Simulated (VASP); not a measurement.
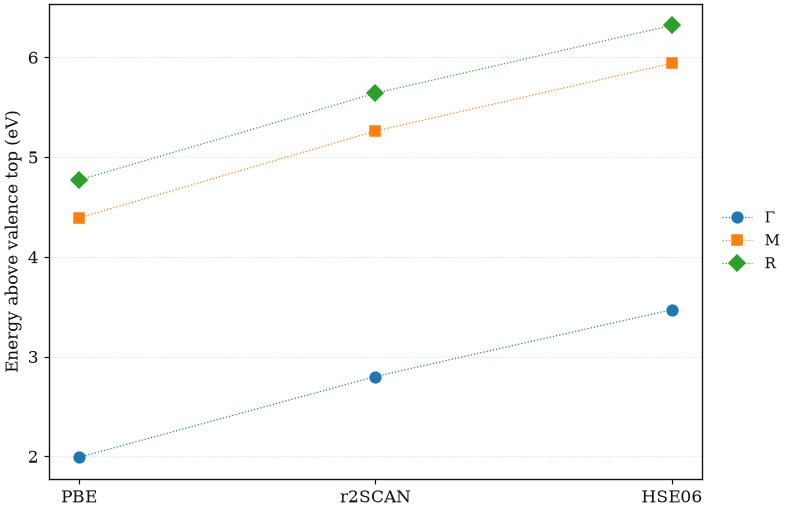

Lowest conduction level at each named k point, counted from the valence-band top at M, by several methods on one cell of MgO, space group P4/mmm (No. 123), 2 atoms in the cell, biaxial_xy strain +2.5%; a = 2.689 Å, c = 2.623 Å (tetragonal axes). All runs are without spin-orbit coupling and carry no moments.

Question: Does HSE06 shift these levels rigidly from PBE?

Answer: The shifts are +1.48 eV at Γ, +1.55 eV at M and +1.55 eV at R, and at points that aren't plotted +1.68 eV (X), +1.67 eV (Z) and +1.63 eV (A): over the named points that both runs hold, a spread of 0.20 eV on a mean of 1.59 eV, so one shift describes them only roughly.

Question: How do the methods rank at Γ?

Answer: From low to high: PBE 1.99, r2SCAN 2.80, HSE06 3.47 eV.

Question: Do the methods agree on which of these conduction levels is lowest?

Answer: Yes: all put it at Γ.

| method | program | Γ (eV) | M (eV) | R (eV) |
| --- | --- | --- | --- | --- |
| PBE | VASP | 1.99 | 4.39 | 4.77 |
| r2SCAN | VASP | 2.80 | 5.26 | 5.64 |
| HSE06 | VASP | 3.47 | 5.94 | 6.32 |

Settings. PBE: VASP PAW PBE potentials, release 64 (Mg, O), 10×10×10 k mesh, 520 eV cutoff, Fermi-Dirac smearing of 0.02 eV (VASP 6.6.1). r2SCAN: VASP PAW PBE potentials, release 64 (Mg, O), 10×10×10 k mesh, 520 eV cutoff, Gaussian smearing of 0.01 eV (VASP 6.6.1). HSE06: VASP PAW PBE potentials, release 64 (Mg, O), 6×6×6 k mesh, 520 eV cutoff, Gaussian smearing of 0.01 eV (VASP 6.6.1).

The cell was built by a generator and needn't be a form met in nature. The cell was built from a pattern and not relaxed, so its bond lengths can be off. LDA, GGA and most meta-GGA functionals understate gaps. r2SCAN and HSE06: the PAW data sets were made with another functional.

Wall time of the runs with 2 atoms in the input: PBE single point, 10 s; r2SCAN single point, 31 s; HSE06 single point, 4.8 min. They ran on one MPI rank of Intel Xeon 6975P-C (Granite Rapids). Launch command: `mpirun -np 1 vasp_std > vasp.out`. This isn't a like-for-like benchmark. The hosts were shared, so the times are rough.
